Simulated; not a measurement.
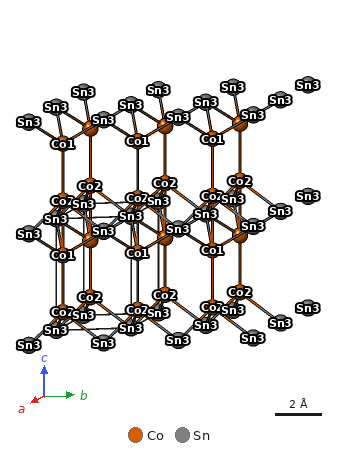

Starting structure of a crystal of Co2Sn (a generated structure, set up in P-6m2) (coarse preliminary run). The picture is a ball-and-stick view of the cell of the calculation, repeated 2 × 3 × 2 with one cell outlined, seen slightly off an axis.

The calculation used DFT PBE, scalar-relativistic, plane waves, PAW.

Input file:
```yaml
crystal:
  lattice:
    - [3.34124026, 0.0, 0.0]
    - [-1.67062013, 2.89359895, 0.0]
    - [0.0, 0.0, 5.04127722]
  atoms:
    - { symbol: Co, position: [0.66666667, 0.33333333, 0.75549973], spin: -3.0 }
    - { symbol: Co, position: [0.66666667, 0.33333333, 0.24450027], spin: -3.0 }
    - { symbol: Sn, position: [0.0, 0.0, 0.0] }
basis:
  ecutwfc: 420
kpoints:
  mp_grid: { grid: [6, 6, 4] }
hamiltonian:
  xc: pbe
scf:
  occupations: { method: gaussian, width: 0.1 }
  lower_state_search: "off"
output:
  forces: true
  stress: true
  eigenvalues: true
  populations: true
magnetization:
  spin_polarized: true
relax:
  adjacent_minimum: "off"
  f_tol: 0.04
  max_steps: 70
  cell: { stress_tol: 0.4 }
```

Launched with:
```bash
dft run input.yaml --threads 4 --pin off --max-ram 8192MiB --backend cpu --events-out ev --progress --plain --runs-dir out
```

Q: Predict the outcome.

A: After 13 accepted moves (15 points after the start) the energy has fallen by 2.474 eV per cell of the calculation. The largest force component goes from 5.2 to 0.0014 eV/Å. The pressure goes from 34.34 to 0.13 GPa. At 2 points the geometry stayed and the basis and grid were re-selected for the new cell (energy shift of 0.100 eV per cell of the calculation at most each time). The largest moves relative to the cell, 0.49 Å, are those of Co1 and Co2. Co1 goes along −c. Sn stays in place. The drawn cell changes as follows: a = b 3.341 → 2.972 Å (−11.0 %), c 5.041 → 6.272 Å (+24.4 %); the volume changes by −1.5 %. Among the contacts that change: Co1–Co2 2.465 → 4.055 Å, Sn3–Sn3 3.341 → 2.972 Å, Co1–Sn3 2.289 → 2.656 Å, Co1–Co2 (another image) 2.576 → 2.217 Å. Near contacts open: Co1–Co2 (2.47 → 4.05 Å). Bond angles that change, for instance: Co1–Sn3–Co2 65.2° → 99.5°, Co1–Sn3–Co1 93.7° → 68.0°, Sn3–Co2–Sn3 93.7° → 68.0°. The space group stays P-6m2 (No. 187). Cost: 33 s on 4 threads of Arm Neoverse V2, with other jobs on the host, peak memory 0.38 GiB.

The structure at the end:

```
Co Sn
1.0
     2.97243    0.00000    0.00000
    -1.48622    2.57420    0.00000
     0.00000    0.00000    6.27184
Co Sn
2 1
Direct
  0.66667 0.33333 0.67675
  0.66667 0.33333 0.32325
  0.00000 0.00000 0.00000
```

The end point in the same view:

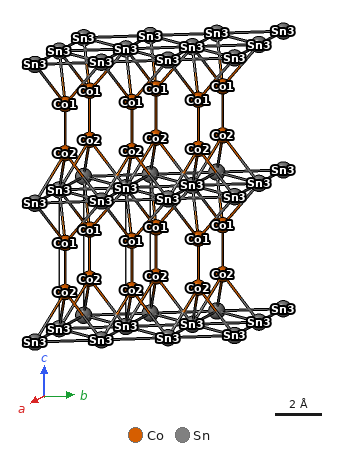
